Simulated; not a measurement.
**Run report: La$_{2}$MgCu$_{2}$, geometry relaxation (part 1 of 2)**

- system: La$_{2}$MgCu$_{2}$ (P4/mbm, 10 atoms in the cell)
- method: DFT with PBE, PAW plane waves, no spin polarisation

The structure is a generated one, with these elements put on the sites of a known structure type; it need not be a known phase. It belongs to a series of runs on one base structure; here: semilocal partner.

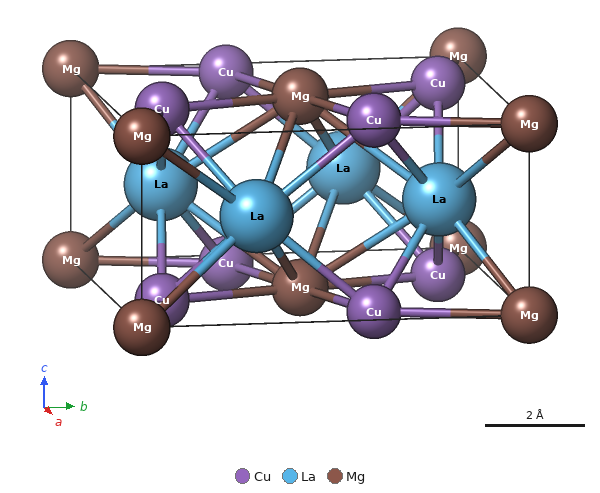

*The input geometry (ball-and-stick view of the cell of the calculation, seen slightly off an axis).*

### Summary

| quantity | value |
| --- | --- |
| outcome | converged |
| space group (tolerance 0.01 Å) | P4/mbm (127) |
| electrons treated | 140 |
| free energy | −55350.8179 eV |
| Fermi energy | 10.734 eV |
| pressure | 0.01 GPa |
| final volume | 248.85 Å³ |
| electronic character | metal |
| largest force (length of the vector) at the end | 0.003 eV/Å |
| final cell | a = 7.932 Å, b = 7.932 Å, c = 3.955 Å, α = 90.00°, β = 90.00°, γ = 90.00° |
| hardware | 2 threads of an x86-64 CPU, shared host |
| wall time | 2.2 min (CPU time 4.2 min) |
| peak memory | 0.99 GiB |

### Input file
```yaml
crystal:
  lattice:
    - [8.027232, 0.0, 0.0]
    - [0.0, 8.027232, 0.0]
    - [0.0, 0.0, 3.960913]
  atoms:
    - { symbol: Cu, position: [0.3783, 0.8783, 0.0] }
    - { symbol: Cu, position: [0.1217, 0.3783, 0.0] }
    - { symbol: Cu, position: [0.6217, 0.1217, 0.0] }
    - { symbol: Cu, position: [0.8783, 0.6217, 0.0] }
    - { symbol: La, position: [0.17225, 0.67225, 0.5] }
    - { symbol: La, position: [0.32775, 0.17225, 0.5] }
    - { symbol: La, position: [0.82775, 0.32775, 0.5] }
    - { symbol: La, position: [0.67225, 0.82775, 0.5] }
    - { symbol: Mg, position: [0.0, 0.0, 0.0] }
    - { symbol: Mg, position: [0.5, 0.5, 0.0] }
  symmetry: { tolerance: 0.0003 }
kpoints:
  mp_grid: { grid: [4, 4, 9], shift: [0, 0, 0] }
magnetization:
  spin_polarized: false
scf:
  occupations: { method: fermi_dirac }
  lower_state_search: "off"
hamiltonian:
  pseudopotentials: { kind: paw }
  xc: pbe
basis:
  ecutwfc: 420
  fft_grid_basis: typed
relax:
  max_steps: 40
  cell: { p_target: 0.0 }
output:
  forces: true
  stress: true
  eigenvalues: true
  bader: true
  populations: true
  elf: true
  write_potential: true
  volumetric_format: npy
  dos:
    e_range: [-12, 8]
    de: 0.05
    projected: { site_lists: { Cu: [Cu], La: [La], Mg: [Mg] } }
  write_density: true
checkpoint:
  read: saved_state
```

Launched with:
```bash
dft run input.yaml --threads 2 --pin off --max-ram 2560MiB --backend cpu --events-out ev --progress --plain --runs-dir out
```

### The program's output
```
Warning: checkpoint.read: basis.xc_grid differs: saved 1, current 2 (points along each axis for each point of the dense box; where the key is left out runs that use forces, runs that use the stress, dielectric runs by a finite field, finite-displacement phonons, runs of phonons.displacement_patterns under a GGA or a meta-GGA, phonons by method: dfpt, dielectric runs by the response, runs on support functions, runs on PAW files under a meta-GGA or a hybrid on one, runs at kind: all_electron or under a hybrid on a GGA, runs under a text's formulas of a gradient, and runs on PAW files that evaluate rPW86 or Becke's exchange or LYP's correlation can take a finer level, which can go by the root key accuracy; a number is taken as typed: the saved number, typed, holds this deck to the state's level, where the deck is accepted there); the SCF iterates at this deck's level from the saved density; a trajectory continued from that state goes on on another energy surface; basis.xc_grid: 1, typed and accepted, keeps it on the saved one
La: projections on atomic orbitals take those of the free atom [Kr 4d10] 4f0 5s2 5p6 5d1 6s2, of charge +0.00 (hamiltonian.pseudopotentials.projection_atoms); the dataset's partial waves leave at most 1.9e-5 of an orbital's norm unspanned inside its sphere
Engine: dft, x86_64-unknown-linux-gnu
Pseudopotentials: kind: paw
Pseudopotential: Cu, paw, valence charge 19, recommended cutoff 420 eV (normal), Cu.paw
Pseudopotential: La, paw, valence charge 11, recommended cutoff 420 eV (normal), La.paw
Pseudopotential: Mg, paw, valence charge 10, recommended cutoff 420 eV (normal), Mg.paw
Functional definition: PBE
  parameter kappa = 0.804
  parameter beta = 0.06672455060314922
  exchange = pbe_x(kappa = kappa, mu = beta*pi^2/3)
  correlation = pbe_c(beta = beta)
Crystal: 10 atoms, lattice volume = 255.227 Å³
Basis set: ecut = 420 eV, 4957 PW (Γ), exchange–correlation on 108×108×54 points (8 copies of the dense FFT grid, shifted against one another)
Bands: 84, of which v1, the nominal top of the filled ones, is band 70 counted from 1 (69 counted from 0)
Symmetry: 16 space group operations
Space group: P4/mbm (ITA 127), of the structure as read, at distance tolerance 1.9e-3 Å
k-points: 30 of 144
Non-local potential: Cu, projectors of the file, l = 0: 3, l = 1: 2, l = 2: 3, l = 3: 1
Non-local potential: La, projectors of the file, l = 0: 3, l = 1: 2, l = 2: 2, l = 3: 3
Non-local potential: Mg, projectors of the file, l = 0: 3, l = 1: 2, l = 2: 1
PAW form: soft (Blöchl's): semilocal exchange-correlation on the pseudo side does not see the compensation charge
PAW one-centre angular grid: Cu, 590 points (default); XC on 64 Gauss nodes
PAW one-centre angular grid: La, 590 points (default); XC on 64 Gauss nodes
PAW one-centre angular grid: Mg, 110 points (default); XC on 64 Gauss nodes
Initial density: read from a saved state, or passed on in memory by an earlier SCF of this step, an earlier step, the calling program or the single point that the run made first
Initial wavefunctions: pseudopotential atomic-orbital guess
Functional: x = pbe(κ = 0.804, μ = 0.2195149727645171), c = pbe(β = 0.06672455060314922)
iter 1 solved again at ethr=2.42e-6 eV; its pass at ethr=3.10e-3 eV (dr2=3.39e-3 eV) is discarded
SCF iter   1: F=—  HF=-55350.786620 eV  |F-HF|=—  |Δ(HF+E_count)|=         —  Δρ=1.04e-3  dr2=2.46e-3  ethr=2.42e-6  ⟨swp⟩=3.3  Hψ=17822  notcnv=0
preconditioner: auto → Kerker (q_TF=auto, 2.468 Å⁻¹)  [metal: Δε(μ)=0.007 eV  Ē_g=7.790 eV  σ=0.100 eV  W_gap=0.02  n_scr=70 (ndim 8)  ℏωp=21.3 eV  f_vac=0.000  D(μ)=9.72/eV (n_scr^D=78)]
SCF iter   2: F=—  HF=-55350.786985 eV  |F-HF|=—  |Δ(HF+E_count)|=   3.65e-4  Δρ=9.71e-4  dr2=1.65e-3  ethr=1.76e-6  ⟨swp⟩=2.0  Hψ=3373  notcnv=0
SCF iter   3: F=—  HF=-55350.786779 eV  |F-HF|=—  |Δ(HF+E_count)|=   2.06e-4  Δρ=4.25e-4  dr2=5.46e-4  ethr=1.18e-6  ⟨swp⟩=2.0  Hψ=3245  notcnv=0
SCF iter   4: F=—  HF=-55350.786828 eV  |F-HF|=—  |Δ(HF+E_count)|=   4.94e-5  Δρ=1.21e-4  dr2=6.15e-5  ethr=3.90e-7  ⟨swp⟩=2.0  Hψ=3379  notcnv=0
SCF iter   5: F=—  HF=-55350.787209 eV  |F-HF|=—  |Δ(HF+E_count)|=   3.81e-4  Δρ=2.22e-5  dr2=2.82e-6  ethr=4.39e-8  ⟨swp⟩=2.0  Hψ=3981  notcnv=0
SCF iter   6: F=—  HF=-55350.787209 eV  |F-HF|=—  |Δ(HF+E_count)|=   2.42e-7  Δρ=2.27e-5  dr2=1.04e-6  ethr=2.01e-9  ⟨swp⟩=2.0  Hψ=4472  notcnv=0
SCF iter   7: F=-55350.787209 eV  HF=-55350.787209 eV  |F-HF|=3.33e-9  |Δ(HF+E_count)|=   8.99e-8  Δρ=1.98e-6  dr2=6.24e-9  ethr=7.14e-11  ⟨swp⟩=14.7  Hψ=22965  notcnv=0
SCF 1 converged in 7 iterations: F = -55350.787209 eV  dr2 = 6.24e-9
  greatest PAW one-centre occupation: 1.000 electrons in one spin orbital (limit 2), on the Cu atom at site 3 (counted from 0), in its partial waves of l = 0
relax step   1: F+E_penalty+E_count = -55350.78720881 eV  Δ(F+E_penalty+E_count) = +0.000e0 eV  max|allowed force component| = 6.153e-2 eV/Å  Δτ_max = 0.0000 Å  P = -1.237 GPa  Ω = 255.227 Å³  (7 SCF iters, dr2 threshold 1.00e-7 eV, accepted)
Crystal: 10 atoms, lattice volume = 247.292 Å³
Basis set: ecut = 420 eV, 4853 PW (Γ), exchange–correlation on 108×108×54 points (8 copies of the dense FFT grid, shifted against one another)
Initial density: handed on by an earlier stage of this run
Initial wavefunctions: those handed on with the density
iter 1 solved again at ethr=2.36e-4 eV; its pass at ethr=3.10e-3 eV (dr2=3.31e-1 eV) is discarded
SCF iter   1: F=—  HF=-55350.860077 eV  |F-HF|=—  |Δ(HF+E_count)|=         —  Δρ=1.25e-2  dr2=3.39e-1  ethr=2.36e-4  ⟨swp⟩=1.2  Hψ=12933  notcnv=0
preconditioner: auto → Kerker (q_TF=auto, 2.481 Å⁻¹)  [metal: Δε(μ)=0.013 eV  Ē_g=7.777 eV  σ=0.100 eV  W_gap=0.03  n_scr=70 (ndim 8)  ℏωp=21.6 eV  f_vac=0.000  D(μ)=9.45/eV (n_scr^D=78)]
SCF iter   2: F=—  HF=-55350.821259 eV  |F-HF|=—  |Δ(HF+E_count)|=   3.88e-2  Δρ=2.12e-3  dr2=6.92e-3  ethr=2.36e-4  ⟨swp⟩=2.3  Hψ=3719  notcnv=0
SCF iter   3: F=—  HF=-55350.815013 eV  |F-HF|=—  |Δ(HF+E_count)|=   6.25e-3  Δρ=1.60e-3  dr2=1.05e-2  ethr=4.94e-6  ⟨swp⟩=2.0  Hψ=4975  notcnv=0
SCF iter   4: F=—  HF=-55350.813358 eV  |F-HF|=—  |Δ(HF+E_count)|=   1.66e-3  Δρ=3.95e-4  dr2=6.31e-4  ethr=4.94e-6  ⟨swp⟩=2.0  Hψ=3351  notcnv=0
SCF iter   5: F=—  HF=-55350.813855 eV  |F-HF|=—  |Δ(HF+E_count)|=   4.97e-4  Δρ=7.25e-5  dr2=1.11e-5  ethr=4.50e-7  ⟨swp⟩=2.0  Hψ=3537  notcnv=0
SCF iter   6: F=—  HF=-55350.813852 eV  |F-HF|=—  |Δ(HF+E_count)|=   3.07e-6  Δρ=2.27e-5  dr2=2.14e-6  ethr=7.14e-10  ⟨swp⟩=17.3  Hψ=28915  notcnv=0
SCF iter   7: F=-55350.813851 eV  HF=-55350.813852 eV  |F-HF|=6.93e-8  |Δ(HF+E_count)|=   3.31e-7  Δρ=4.59e-6  dr2=9.13e-8  ethr=7.14e-10  ⟨swp⟩=9.2  Hψ=18776  notcnv=0
SCF 2 converged in 7 iterations: F = -55350.813851 eV  dr2 = 9.13e-8
  Residual-converged pass: ⟨swp⟩=1.0  Hψ=2640  notcnv=0  max |occ|·‖R‖ = 6.9e-9 eV (tolerance 1.0e-8 eV)  dr2=9.13e-8  dr2_onsite=2.91e-8  max |Δocc| = 7.6e-11
  greatest PAW one-centre occupation: 1.000 electrons in one spin orbital (limit 2), on the Cu atom at site 2 (counted from 0), in its partial waves of l = 0
relax step   2: F+E_penalty+E_count = -55350.81385150 eV  Δ(F+E_penalty+E_count) = -2.664e-2 eV  max|allowed force component| = 2.891e-2 eV/Å  Δτ_max = 0.0042 Å  P = +0.306 GPa  Ω = 247.292 Å³  energy of the carried Pulay correction = +7.936e-4 eV  (7 SCF iters, dr2 threshold 1.00e-6 eV, accepted)
Crystal: 10 atoms, lattice volume = 248.779 Å³
Basis set: ecut = 420 eV, 4885 PW (Γ), exchange–correlation on 108×108×54 points (8 copies of the dense FFT grid, shifted against one another)
iter 1 solved again at ethr=8.63e-6 eV; its pass at ethr=3.10e-3 eV (dr2=1.21e-2 eV) is discarded
SCF iter   1: F=—  HF=-55350.820167 eV  |F-HF|=—  |Δ(HF+E_count)|=         —  Δρ=2.52e-3  dr2=1.37e-2  ethr=8.63e-6  ⟨swp⟩=2.2  Hψ=12772  notcnv=0
preconditioner: auto → Kerker (q_TF=auto, 2.479 Å⁻¹)  [metal: Δε(μ)=0.017 eV  Ē_g=7.870 eV  σ=0.100 eV  W_gap=0.04  n_scr=70 (ndim 8)  ℏωp=21.6 eV  f_vac=0.000  D(μ)=9.54/eV (n_scr^D=78)]
SCF iter   2: F=—  HF=-55350.819307 eV  |F-HF|=—  |Δ(HF+E_count)|=   8.60e-4  Δρ=2.56e-3  dr2=1.01e-2  ethr=8.63e-6  ⟨swp⟩=2.0  Hψ=4336  notcnv=0
SCF iter   3: F=—  HF=-55350.817461 eV  |F-HF|=—  |Δ(HF+E_count)|=   1.85e-3  Δρ=8.01e-4  dr2=1.75e-3  ethr=7.21e-6  ⟨swp⟩=2.0  Hψ=3247  notcnv=0
SCF iter   4: F=—  HF=-55350.816968 eV  |F-HF|=—  |Δ(HF+E_count)|=   4.93e-4  Δρ=2.51e-4  dr2=1.38e-4  ethr=1.25e-6  ⟨swp⟩=2.0  Hψ=3417  notcnv=0
SCF iter   5: F=—  HF=-55350.817301 eV  |F-HF|=—  |Δ(HF+E_count)|=   3.33e-4  Δρ=2.74e-5  dr2=5.58e-6  ethr=9.88e-8  ⟨swp⟩=2.0  Hψ=4206  notcnv=0
SCF iter   6: F=—  HF=-55350.817300 eV  |F-HF|=—  |Δ(HF+E_count)|=   9.74e-7  Δρ=1.98e-5  dr2=1.28e-6  ethr=3.99e-9  ⟨swp⟩=2.0  Hψ=4342  notcnv=0
SCF iter   7: F=-55350.817300 eV  HF=-55350.817300 eV  |F-HF|=1.51e-8  |Δ(HF+E_count)|=   2.46e-7  Δρ=4.37e-6  dr2=5.62e-8  ethr=3.92e-10  ⟨swp⟩=15.0  Hψ=23583  notcnv=0
SCF 3 converged in 7 iterations: F = -55350.817300 eV  dr2 = 5.62e-8
relax step   3: F+E_penalty+E_count = -55350.81729968 eV  Δ(F+E_penalty+E_count) = -3.448e-3 eV  max|allowed force component| = 2.014e-2 eV/Å  Δτ_max = 0.0084 Å  P = +0.006 GPa  Ω = 248.779 Å³  energy of the carried Pulay correction = +6.430e-4 eV  (7 SCF iters, dr2 threshold 5.49e-7 eV, accepted)
Crystal: 10 atoms, lattice volume = 248.848 Å³
iter 1 solved again at ethr=6.77e-6 eV; its pass at ethr=3.10e-3 eV (dr2=9.48e-3 eV) is discarded
SCF iter   1: F=—  HF=-55350.821815 eV  |F-HF|=—  |Δ(HF+E_count)|=         —  Δρ=1.89e-3  dr2=9.59e-3  ethr=6.77e-6  ⟨swp⟩=2.5  Hψ=12915  notcnv=0
preconditioner: auto → Kerker (q_TF=auto, 2.479 Å⁻¹)  [metal: Δε(μ)=0.009 eV  Ē_g=7.857 eV  σ=0.100 eV  W_gap=0.02  n_scr=70 (ndim 8)  ℏωp=21.6 eV  f_vac=0.000  D(μ)=9.60/eV (n_scr^D=78)]
SCF iter   2: F=—  HF=-55350.819331 eV  |F-HF|=—  |Δ(HF+E_count)|=   2.48e-3  Δρ=1.03e-3  dr2=2.94e-3  ethr=6.77e-6  ⟨swp⟩=1.9  Hψ=2652  notcnv=0
SCF iter   3: F=—  HF=-55350.818970 eV  |F-HF|=—  |Δ(HF+E_count)|=   3.61e-4  Δρ=1.53e-3  dr2=3.95e-3  ethr=2.10e-6  ⟨swp⟩=2.0  Hψ=4472  notcnv=0
SCF iter   4: F=—  HF=-55350.818258 eV  |F-HF|=—  |Δ(HF+E_count)|=   7.12e-4  Δρ=7.67e-5  dr2=3.74e-5  ethr=2.10e-6  ⟨swp⟩=2.0  Hψ=3248  notcnv=0
SCF iter   5: F=—  HF=-55350.818295 eV  |F-HF|=—  |Δ(HF+E_count)|=   3.73e-5  Δρ=7.54e-5  dr2=1.18e-5  ethr=2.67e-8  ⟨swp⟩=2.0  Hψ=4708  notcnv=0
SCF iter   6: F=—  HF=-55350.818562 eV  |F-HF|=—  |Δ(HF+E_count)|=   2.67e-4  Δρ=1.86e-5  dr2=7.69e-7  ethr=8.41e-9  ⟨swp⟩=2.0  Hψ=3658  notcnv=0
SCF iter   7: F=—  HF=-55350.818562 eV  |F-HF|=—  |Δ(HF+E_count)|=   1.01e-8  Δρ=1.39e-5  dr2=3.63e-7  ethr=5.50e-10  ⟨swp⟩=1.9  Hψ=2658  notcnv=0
SCF iter   8: F=-55350.818562 eV  HF=-55350.818562 eV  |F-HF|=2.91e-11  |Δ(HF+E_count)|=   6.69e-8  Δρ=1.05e-6  dr2=2.62e-9  ethr=2.04e-11  ⟨swp⟩=13.4  Hψ=22804  notcnv=0
SCF 4 converged in 8 iterations: F = -55350.818562 eV  dr2 = 2.62e-9
relax step   4: F+E_penalty+E_count = -55350.81856201 eV  Δ(F+E_penalty+E_count) = -1.262e-3 eV  max|allowed force component| = 2.385e-3 eV/Å  Δτ_max = 0.0119 Å  P = +0.003 GPa  Ω = 248.848 Å³  energy of the carried Pulay correction = +6.361e-4 eV  (8 SCF iters, dr2 threshold 2.85e-8 eV, accepted)
Initial wavefunctions: pseudopotential atomic-orbital guess (no wavefunctions were taken with the density)
iter 1 solved again at ethr=7.13e-7 eV; its pass at ethr=3.10e-3 eV (dr2=9.98e-4 eV) is discarded
SCF iter   1: F=—  HF=-55350.817539 eV  |F-HF|=—  |Δ(HF+E_count)|=         —  Δρ=2.84e-5  dr2=2.42e-7  ethr=7.13e-7  ⟨swp⟩=3.8  Hψ=19289  notcnv=0
eigensolver tolerance schedule: the retry pair's looser diagonalisation over-reported the residual by 4131.27 of it (diagonalisation noise at 19.13 of the residual, at the tolerance the schedule requests for it); recorded, not acted on — ethr = c·dr2/N_el stays at c = 1.0e-1
preconditioner: auto → Kerker (q_TF=auto, 2.479 Å⁻¹)  [metal: Δε(μ)=0.010 eV  Ē_g=7.859 eV  σ=0.100 eV  W_gap=0.03  n_scr=70 (ndim 8)  ℏωp=21.6 eV  f_vac=0.000  D(μ)=9.61/eV (n_scr^D=78)]
SCF iter   2: F=—  HF=-55350.817854 eV  |F-HF|=—  |Δ(HF+E_count)|=   3.15e-4  Δρ=3.68e-5  dr2=2.52e-6  ethr=1.73e-10  ⟨swp⟩=3.7  Hψ=6756  notcnv=0
SCF iter   3: F=—  HF=-55350.817854 eV  |F-HF|=—  |Δ(HF+E_count)|=   1.06e-7  Δρ=1.72e-5  dr2=1.80e-7  ethr=1.73e-10  ⟨swp⟩=2.2  Hψ=4714  notcnv=0
SCF iter   4: F=—  HF=-55350.817854 eV  |F-HF|=—  |Δ(HF+E_count)|=   5.57e-8  Δρ=8.95e-6  dr2=6.15e-8  ethr=1.29e-10  ⟨swp⟩=2.0  Hψ=3231  notcnv=0
SCF iter   5: F=—  HF=-55350.817854 eV  |F-HF|=—  |Δ(HF+E_count)|=   9.59e-9  Δρ=2.87e-6  dr2=8.12e-9  ethr=4.39e-11  ⟨swp⟩=2.0  Hψ=3355  notcnv=0
SCF iter   6: F=—  HF=-55350.817854 eV  |F-HF|=—  |Δ(HF+E_count)|=  7.13e-10  Δρ=2.68e-7  dr2=6.54e-11  ethr=1.00e-12  ⟨swp⟩=12.8  Hψ=19041  notcnv=0
SCF iter   7: F=-55350.817854 eV  HF=-55350.817854 eV  |F-HF|=7.28e-12  |Δ(HF+E_count)|=  7.28e-12  Δρ=4.50e-8  dr2=6.72e-12  ethr=1.00e-12  ⟨swp⟩=5.8  Hψ=11865  notcnv=0
SCF 5 converged in 7 iterations: F = -55350.817854 eV  dr2 = 6.72e-12
relax step   5: F+E_penalty+E_count = -55350.81785371 eV  Δ(F+E_penalty+E_count) = +7.083e-4 eV  max|allowed force component| = 2.385e-3 eV/Å  Δτ_max = 0.0000 Å  P = +0.006 GPa  Ω = 248.848 Å³  stress off target by 3.86e-2 GPa  SCF on the basis re-selected at this cell (its energy is not comparable with the rows above)  (7 SCF iters)
```

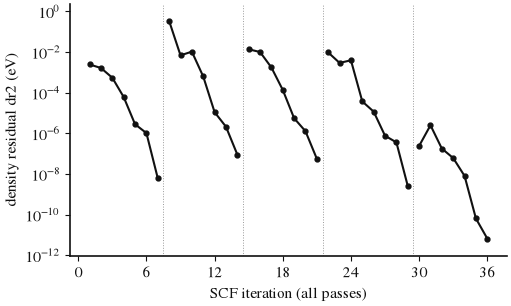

*Convergence of the self-consistent field: density residual dr2 against the SCF iteration. The dotted lines part the SCF passes of the relaxation: geometry steps, rejected trials and re-solves on a re-selected basis.*

The 5 passes take 7 to 8 iterations each, 36 in all.

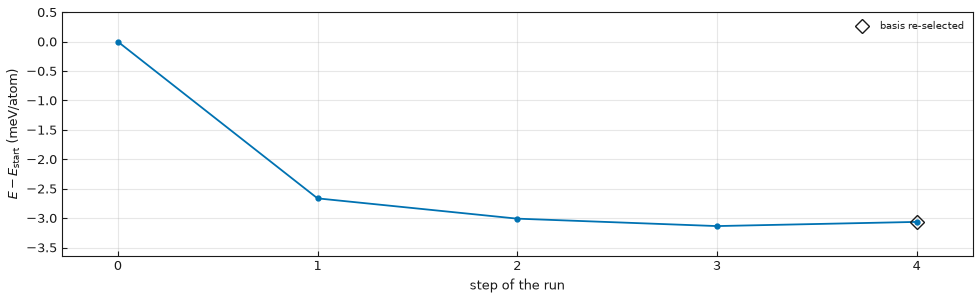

*Progress of the relaxation, step by step (the first geometry is step 0 here and step 1 in the log).*

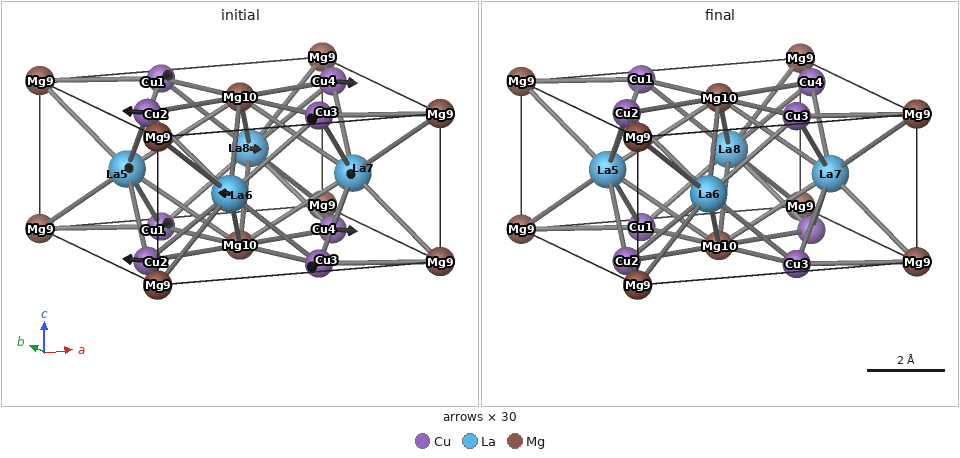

*Before (left) and after (right) the relaxation, at one scale (ball-and-stick view of the cell of the calculation, seen slightly off an axis). The black arrows give the displacements (without the part carried along by the change of the cell), magnified 30 times.*

The largest moves relative to the cell, 0.024 Å, are those of Cu1, Cu2, Cu3 and Cu4. Largest moves by element: Cu 0.024 Å, La 0.011 Å. Mg stays in place. The volume changes by −2.5 %, with a = b 8.027 → 7.932 Å (−1.2 %), c 3.961 → 3.955 Å (−0.1 %). Among the contacts that change: Cu1–Cu3 2.763 → 2.682 Å, La5–Mg10 3.572 → 3.538 Å, Cu1–La6 3.107 → 3.080 Å, Cu1–Mg10 3.190 → 3.163 Å. The space group stays P4/mbm (No. 127). The energy falls by 3.1 meV per atom in 3 geometry steps. The largest force component goes from 0.062 to 0.0024 eV/Å. The pressure goes from −1.24 to 0.01 GPa. A last SCF at the same geometry on a re-selected plane-wave basis shifts the energy by +0.1 meV per atom. (Atoms are counted from 1 in the order of the input.)

```
basis re-selected at this cell: Δ(F+E_penalty+E_count) = +7.083e-4 eV, ΔP = +0.003 GPa vs the last step (what re-selecting the basis moved, of the pressure what is left beyond the Pulay correction that the steps carried, after the strain that the cell walked since its last selection, with what the two solves' SCF thresholds leave and, on support functions, any second-order correction that the steps lacked; it is no measure of the basis error at this ecutwfc). This SCF's stress stands 3.86e-2 GPa from its target on what of the cell is left free (relax.cell.stress_tol is 5.00e-2 GPa) and its largest allowed force component is 2.38e-3 eV/Å (relax.f_tol is 1.00e-2 eV/Å): within both
SCF converged after 7 iterations
Free energy (F): -55350.817854 eV
Harris-Foulkes:  -55350.817854 eV  (|F-HF|=7.28e-12)
Internal energy: -55350.504345 eV  (E = F + TS)
E sigma→0 (E₀):  -55350.661100 eV
Entropy (-TS):   -0.313508 eV (-31.351 meV/atom)
Fermi energy:    10.734263 eV
```
